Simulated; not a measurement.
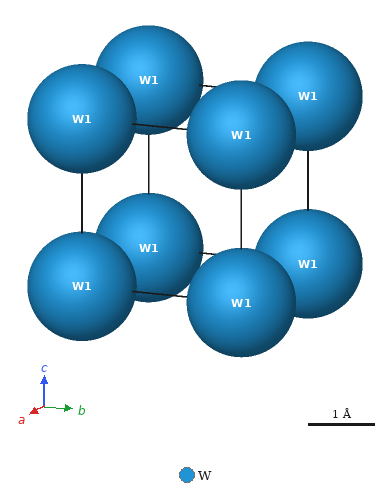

**Figure 1.** The structure (spheres-only view of the cell of the calculation, seen slightly off an axis; atoms are numbered from 1 in the order of the input).

**W: one change and its effect**

System: W (Pm-3m, 1 atom in the cell).
Method of run A: DFT, HSE06, plane waves (420 eV) with PAW, scalar-relativistic, no spin polarisation.

The geometry comes from this level: PBE. Text and figures count atoms from 1; the logs count them from 0 in places.

### The input, run A
```yaml
crystal:
  lattice:
    - [2.6376587951, 0.0, 0.0]
    - [0.0, 2.6376587951, 0.0]
    - [0.0, 0.0, 2.6376587951]
  atoms:
    - { symbol: W, position: [0.0, 0.0, 0.0] }
hamiltonian:
  xc: hse06
  pseudopotentials:
    kind: paw
    paw:
      W: "pseudopotentials/W.paw"
basis:
  ecutwfc: 420
  fft_grid_basis: typed
kpoints:
  mp_grid: { grid: [6, 6, 6], shift: [0, 0, 0] }
magnetization:
  spin_polarized: false
scf:
  occupations: { method: fermi_dirac, width: 0.1 }
```

Command:
```bash
dft run input.yaml --threads 4 --pin off --max-ram 8192MiB --backend cpu --events-out ev --progress --plain --runs-dir out
```

Hardware: 4 threads of Arm Neoverse V2, 24 GiB of memory available, shared host.

### Output, shortened to warnings, some set-up lines, iterations and results (run A)
```
Basis set: ecut = 420 eV, 365 PW (Γ)
Symmetry: 48 space group operations
k-points: 20 of 216
Initial density: superposition of atomic densities (neutral atoms: chi_scale 0, normalization atom), corrected by the library's trained network
[...]
SCF iter   1: F=—  HF=-10383.476834 eV  |F-HF|=—  |Δ(HF+E_count)|=         —  Δρ=7.02e-3  dr2=8.85e-3  ethr=1.77e-3  ⟨swp⟩=6.5  Hψ=843  notcnv=0
SCF iter   2: F=—  HF=-10383.473601 eV  |F-HF|=—  |Δ(HF+E_count)|=   3.23e-3  Δρ=1.60e-3  dr2=1.62e-4  ethr=1.18e-6  ⟨swp⟩=2.9  Hψ=885  notcnv=0
SCF iter   3: F=—  HF=-10383.473718 eV  |F-HF|=—  |Δ(HF+E_count)|=   1.17e-4  Δρ=6.89e-4  dr2=2.84e-5  ethr=1.16e-6  ⟨swp⟩=2.0  Hψ=363  notcnv=0
SCF iter   4: F=—  HF=-10383.473753 eV  |F-HF|=—  |Δ(HF+E_count)|=   3.48e-5  Δρ=1.80e-5  dr2=4.44e-8  ethr=2.03e-7  ⟨swp⟩=2.0  Hψ=748  notcnv=0
SCF iter   5: F=-10383.473753 eV  HF=-10383.473753 eV  |F-HF|=2.51e-10  |Δ(HF+E_count)|=   5.17e-9  Δρ=3.00e-6  dr2=3.14e-10  ethr=3.17e-10  ⟨swp⟩=3.0  Hψ=427  notcnv=0
[... 5 lines ...]
SCF iter   5: F=-10384.144934 eV  HF=-10384.144935 eV  |F-HF|=5.42e-7  |Δ(HF+E_count)|=   8.38e-5  Δρ=1.58e-4  dr2=2.62e-6  ethr=1.60e-7  ⟨swp⟩=2.9  Hψ=415  notcnv=0
SCF 2 stopped early in 5 iterations: F = -10384.144934 eV  dr2 = 2.62e-6
SCF iter   1: F=—  HF=-10384.144979 eV  |F-HF|=—  |Δ(HF+E_count)|=         —  Δρ=7.77e-5  dr2=6.20e-7  ethr=4.34e-7  ⟨swp⟩=3.6  Hψ=573  notcnv=0
SCF iter   2: F=-10384.144978 eV  HF=-10384.144979 eV  |F-HF|=2.42e-8  |Δ(HF+E_count)|=   1.92e-7  Δρ=3.14e-5  dr2=5.73e-8  ethr=3.13e-10  ⟨swp⟩=2.0  Hψ=852  notcnv=0
SCF 3 converged in 2 iterations: F = -10384.144978 eV  dr2 = 5.73e-8
hybrid outer 2: dexx = +1.661e-7 eV, tail = 1.29e-7 eV, Δε = 2.75e-3 eV (about 3.24e-4 eV left of the loop's levels)
hybrid SCF converged: 2 outer / 7 inner (+5 warm-up), last move |dexx| = 1.66e-7 eV, tail = 1.29e-7 eV
Stability not checked: this state was not tested for a lower state beside it, because the functional holds exact exchange (a hybrid, or Hartree-Fock), whose exchange loop this test does not read (fock_operator; see scf.lower_state_search)
Free energy (F): -10384.144979 eV
Frozen-core exchange: fock
Harris-Foulkes:  -10384.144979 eV  (|F-HF|=2.42e-8)
Internal energy: -10384.117770 eV  (E = F + TS)
E sigma→0 (E₀):  -10384.131374 eV
Entropy (-TS):   -0.027209 eV (-27.209 meV/atom)
Fermi energy:    18.905723 eV
--- Per-component energies (eV) ---
  E_band       = -156.806485
  E_kinetic    = 446.415935
  E_local      = -753.056704  (includes V_loc(G=0)·N_el)
  E_nonlocal   = 3.976650
  E_hartree    = 267.329360
  E_xc         = -210.858007
  E_vxc        = -187.632691  (∫ρ·V_xc dr)
  E_exx        = -40.112619  (= α·E_x^exact, valence–valence)
  E_paw        = -8576.916193  (= ΣΔE_a)
  E_vpaw       = -120.942821  (= ΣTr[D̂ρ^β])
  E_aug_tail   = -0.000053  (compensation charges beyond the density's cutoff)
  E_ewald      = -1517.973300
  E_core_change = -2.922838  (= ΣΔE_core)
  E_smearing   = -0.027209  (= −TS)
  E_closure    = -0.000000  (closes the sum)
  Σ components = -10384.144979   (vs F -10384.144979, Δ=0.00e0)
  guard bands above this table: 2 of the run's 11 bands. The solve was not asked for them (output.publish_guard_bands: true or output.eigenvalues: true publishes all)
```

Run B used a changed input.

### The two runs side by side

| quantity | run A | run B |
| --- | --- | --- |
| outcome | converged | converged |
| free energy per atom (eV) | −10384.1450 | −10383.4785 |
| energy per atom, smearing taken to zero (eV) | −10384.1314 | −10383.4608 |
| SCF iterations | 12 | 6 |
| irreducible k-points | 20 | 20 |
| plane waves at Γ | 365 | 365 |

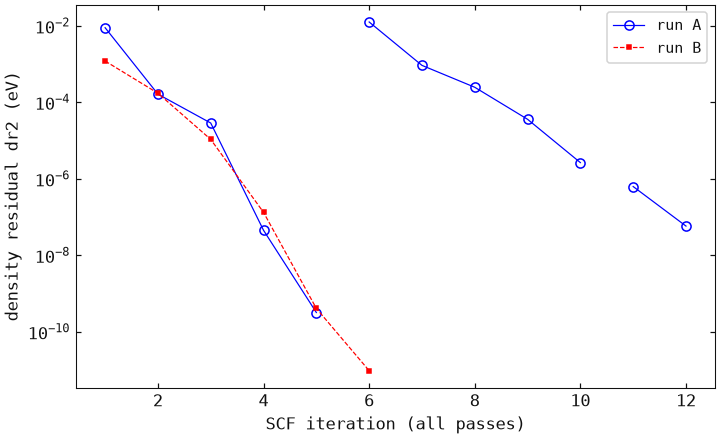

**Figure 2.** Convergence of the two runs: density residual dr2 against the SCF iteration. A break in a curve parts two SCF passes. Run A takes 12 iterations in all, and run B takes 6.

What was changed in the input?

The change (lines with − go, lines with + come):
```diff
-  xc: hse06
+  xc: pbe
```

The total energies belong to different methods, so their difference says nothing on which is more stable or more accurate. The functional changes from HSE06 to PBE. The SCF takes 6 iterations against 12.

### Output (run B)
```
Engine: dft, aarch64-unknown-linux-gnu
Pseudopotentials: kind: paw
Pseudopotential: W, paw, valence charge 14, recommended cutoff 420 eV (normal), [file]
Functional definition: PBE
  parameter kappa = 0.804
  parameter beta = 0.06672455060314922
  exchange = pbe_x(kappa = kappa, mu = beta*pi^2/3)
  correlation = pbe_c(beta = beta)
Crystal: 1 atoms, lattice volume = 18.351 Å³
Basis set: ecut = 420 eV, 365 PW (Γ)
Bands: 11, of which v1, the nominal top of the filled ones, is band 7 counted from 1 (6 counted from 0)
Symmetry: 48 space group operations
Space group: Pm-3m (ITA 221), of the structure as read, at distance tolerance 2.6e-5 Å
k-points: 20 of 216
Non-local potential: W, projectors of the file, l = 0: 3, l = 1: 2, l = 2: 2, l = 3: 1
PAW form: soft (Blöchl's): semilocal exchange-correlation on the pseudo side does not see the compensation charge
PAW one-centre angular grid: W, 590 points (default); XC on 64 Gauss nodes
Initial density: superposition of atomic densities (neutral atoms: chi_scale 0, normalization atom), corrected by the library's trained network
Initial wavefunctions: pseudopotential atomic-orbital guess
Functional: x = pbe(κ = 0.804, μ = 0.2195149727645171), c = pbe(β = 0.06672455060314922)
SCF iter   1: F=—  HF=-10383.478067 eV  |F-HF|=—  |Δ(HF+E_count)|=         —  Δρ=3.60e-3  dr2=1.19e-3  ethr=1.77e-3  ⟨swp⟩=5.0  Hψ=1210  notcnv=0
preconditioner: auto → none  [insulator: Δε(μ)=0.314 eV  Ē_g=7.740 eV  σ=0.100 eV  W_gap=0.63  n_scr=6 (ndim 8)  ℏωp=21.2 eV  f_vac=0.000  D(μ)=1.08/eV (n_scr^D=6)  ε∞_Penn≈8.5]
SCF iter   2: F=—  HF=-10383.478379 eV  |F-HF|=—  |Δ(HF+E_count)|=   3.12e-4  Δρ=1.64e-3  dr2=1.71e-4  ethr=8.52e-6  ⟨swp⟩=2.0  Hψ=433  notcnv=0
SCF iter   3: F=—  HF=-10383.478515 eV  |F-HF|=—  |Δ(HF+E_count)|=   1.36e-4  Δρ=3.73e-4  dr2=1.06e-5  ethr=1.22e-6  ⟨swp⟩=2.0  Hψ=273  notcnv=0
SCF iter   4: F=—  HF=-10383.478521 eV  |F-HF|=—  |Δ(HF+E_count)|=   6.53e-6  Δρ=3.88e-5  dr2=1.31e-7  ethr=7.59e-8  ⟨swp⟩=2.4  Hψ=291  notcnv=0
iter 5 did not close the SCF: its close was put off for the readings that it lacked (scf_convergence_deferred on its scf_iter line)
SCF iter   5: F=-10383.478521 eV  HF=-10383.478521 eV  |F-HF|=5.09e-11  |Δ(HF+E_count)|=   7.76e-8  Δρ=2.95e-6  dr2=4.02e-10  ethr=9.38e-10  ⟨swp⟩=2.8  Hψ=347  notcnv=0
SCF iter   6: F=-10383.478521 eV  HF=-10383.478521 eV  |F-HF|=7.28e-12  |Δ(HF+E_count)|=  9.09e-11  Δρ=4.99e-7  dr2=9.45e-12  ethr=2.87e-12  ⟨swp⟩=1.0  Hψ=660  notcnv=0
SCF 1 converged in 6 iterations: F = -10383.478521 eV  dr2 = 9.45e-12
  greatest PAW one-centre occupation: 1.000 electrons in one spin orbital (limit 2), on the W atom at site 0 (counted from 0), in its partial waves of l = 0
SCF converged after 6 iterations
Free energy (F): -10383.478521 eV
Harris-Foulkes:  -10383.478521 eV  (|F-HF|=7.28e-12)
Internal energy: -10383.442981 eV  (E = F + TS)
E sigma→0 (E₀):  -10383.460751 eV
Entropy (-TS):   -0.035540 eV (-35.540 meV/atom)
Fermi energy:    18.939303 eV
--- Per-component energies (eV) ---
  E_band       = -128.815027
  E_kinetic    = 447.887556
  E_local      = -758.563680  (includes V_loc(G=0)·N_el)
  E_nonlocal   = 2.996518
  E_hartree    = 270.473264
  E_xc         = -265.414561
  E_vxc        = -236.856762  (∫ρ·V_xc dr)
  E_paw        = -8562.848724  (= ΣΔE_a)
  E_vpaw       = -125.225104  (= ΣTr[D̂ρ^β])
  E_aug_tail   = -0.000054  (compensation charges beyond the density's cutoff)
  E_ewald      = -1517.973300
  E_smearing   = -0.035540  (= −TS)
  E_closure    = 0.000000  (closes the sum)
  Σ components = -10383.478521   (vs F -10383.478521, Δ=0.00e0)
```

For both runs: Spin–orbit coupling is left out, which matters for W.

Run times: of two timed runs behind this, the shorter took 0.17 s of wall time and the longer 2.6 s, on 4 threads of Arm Neoverse V2. The machines were shared with other jobs. The program was a development build.
